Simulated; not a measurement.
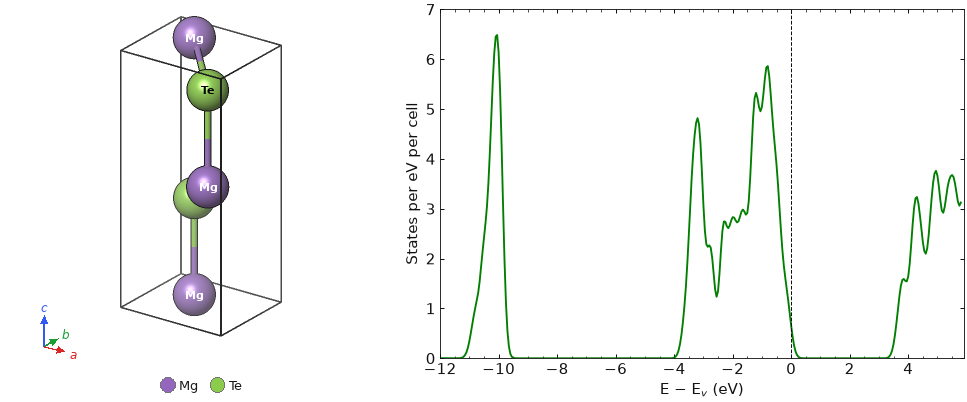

Density of states of MgTe, space group P6_3mc (No. 186), 4 atoms in the cell, wurtzite type, hydrostatic strain −4.0%, beside the structure. Method: DFT, r2SCAN, plane waves, PAW, no spin polarisation, 6×6×4 k mesh, 500 eV cutoff. Energies are counted from the top of the valence band. The curve is built from the levels of the k mesh with Gaussians 0.3 eV wide, which also blur the band edges.

There is a gap; over the k points computed it is 3.60 eV (indirect; the smallest direct gap is 3.79 eV). The upper group of valence states starts about 3.7 eV under the valence-band top, with a gap beneath it; it holds about 12 electrons a cell.

The cell is at 6 GPa in this functional. Spin-orbit coupling is left out, which matters for Te.

Run time: the r2SCAN single point behind this (4 atoms in its input) needed 6.2 s (wall time) on 2 threads of AMD EPYC 7R13 (Zen 3), with a peak memory of 0.77 GiB. The host was shared, so the time is rough. The program was a development build.
